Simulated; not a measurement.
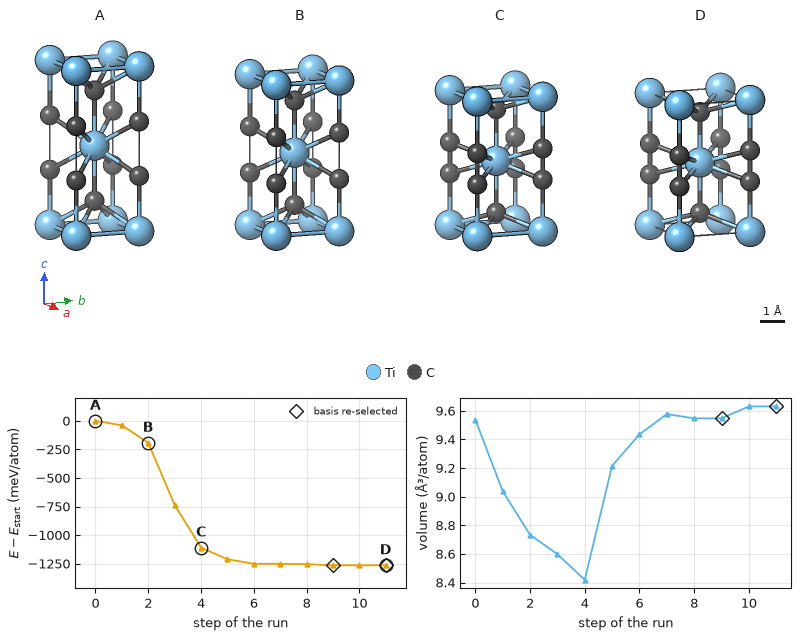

Frames of a relaxation of a crystal of TiC₂ (built on the MoSi2 (C11b)_139 type) (coarse preliminary run), marked on the history of the run. A ball-and-stick model of the conventional cell (2 times the calculation's cell), seen slightly off an axis. Lengths and directions refer to the drawn axes.

Case: MoSi2 (C11b) type (I4/mmm, No. 139).

Method: DFT PBE, scalar-relativistic, plane waves, PAW. Settings: plane-wave cutoff 420 eV; k-point mesh 8 × 8 × 8; occupations gaussian; smearing width 0.1 eV; no spin polarisation; cell and atoms relaxed; force threshold 0.04 eV/Å; at most 70 steps.

What happens along the run?

Over 9 accepted moves (11 points after the start) the energy falls by 1264 meV per atom. Largest force component: 0.26 eV/Å at the start, 0.0088 eV/Å at the end. The pressure goes from −12.91 to 0.07 GPa. At 2 points the geometry stayed and the basis and grid were re-selected for the new cell (energy shift of 10.0 meV per atom at most each time). The largest moves relative to the cell, 0.26 Å, are those of C atoms. Ti stays in place. Cell: a = b 2.857 → 3.209 Å (+12.3 %), c 7.010 → 5.610 Å (−20.0 %). Volume +1.0 %. Among the contacts that change: C–C 2.313 → 1.321 Å, Ti–Ti 2.857 → 3.209 Å, C–Ti 2.348 → 2.144 Å, C–Ti 2.328 → 2.364 Å. New near contacts form: C–C (2.31 → 1.32 Å). Bond angles that change, for instance: Ti–C–Ti 120.4° → 147.5°, Ti–C–Ti 119.8° → 106.2°, Ti–C–Ti 75.7° → 85.5°. The space group stays I4/mmm (No. 139). Energy changes below include the shifts from bases selected anew. From step 0 to 2: C atoms move most (0.07 Å), volume −8.4 %, energy −192 meV per atom. From step 2 to 4: C atoms move most (0.21 Å), volume −3.6 %, energy −917 meV per atom. From step 4 to 11: volume +14.4 %, energy −155 meV per atom.

```json
{"step": "0", "E − E(0), meV/atom": "0.00", "largest force component, eV/Å": "0.2613", "pressure, GPa": "-12.91", "volume, Å³/atom": "9.539", "note": ""}
{"step": "1", "E − E(0), meV/atom": "-39.24", "largest force component, eV/Å": "0.7462", "pressure, GPa": "-1.67", "volume, Å³/atom": "9.039", "note": ""}
{"step": "2", "E − E(0), meV/atom": "-192.28", "largest force component, eV/Å": "3.9092", "pressure, GPa": "6.71", "volume, Å³/atom": "8.734", "note": ""}
{"step": "3", "E − E(0), meV/atom": "-736.05", "largest force component, eV/Å": "4.8374", "pressure, GPa": "8.10", "volume, Å³/atom": "8.599", "note": ""}
{"step": "4", "E − E(0), meV/atom": "-1108.80", "largest force component, eV/Å": "0.8706", "pressure, GPa": "28.00", "volume, Å³/atom": "8.420", "note": ""}
{"step": "5", "E − E(0), meV/atom": "-1210.93", "largest force component, eV/Å": "0.8874", "pressure, GPa": "6.14", "volume, Å³/atom": "9.216", "note": ""}
{"step": "6", "E − E(0), meV/atom": "-1250.55", "largest force component, eV/Å": "0.5004", "pressure, GPa": "4.29", "volume, Å³/atom": "9.435", "note": ""}
{"step": "7", "E − E(0), meV/atom": "-1251.18", "largest force component, eV/Å": "0.7866", "pressure, GPa": "-2.55", "volume, Å³/atom": "9.577", "note": ""}
{"step": "8", "E − E(0), meV/atom": "-1253.71", "largest force component, eV/Å": "0.0037", "pressure, GPa": "-0.02", "volume, Å³/atom": "9.547", "note": ""}
{"step": "9", "E − E(0), meV/atom": "-1263.76", "largest force component, eV/Å": "0.0132", "pressure, GPa": "1.14", "volume, Å³/atom": "9.547", "note": "same geometry, new basis"}
{"step": "10", "E − E(0), meV/atom": "-1264.10", "largest force component, eV/Å": "0.0095", "pressure, GPa": "0.07", "volume, Å³/atom": "9.631", "note": ""}
{"step": "11", "E − E(0), meV/atom": "-1264.29", "largest force component, eV/Å": "0.0088", "pressure, GPa": "0.07", "volume, Å³/atom": "9.631", "note": "same geometry, new basis"}
```

The PBE cell relaxation behind this (3 atoms in its input) needed 11 s on one thread of Intel Xeon 6975P-C (Granite Rapids), with a peak memory of 0.38 GiB. Command: `dft run input.yaml --threads 1 --pin off --max-ram 2560MiB --backend cpu --events-out ev --progress --plain --runs-dir out`. The host was shared with other jobs. The program was a development build.
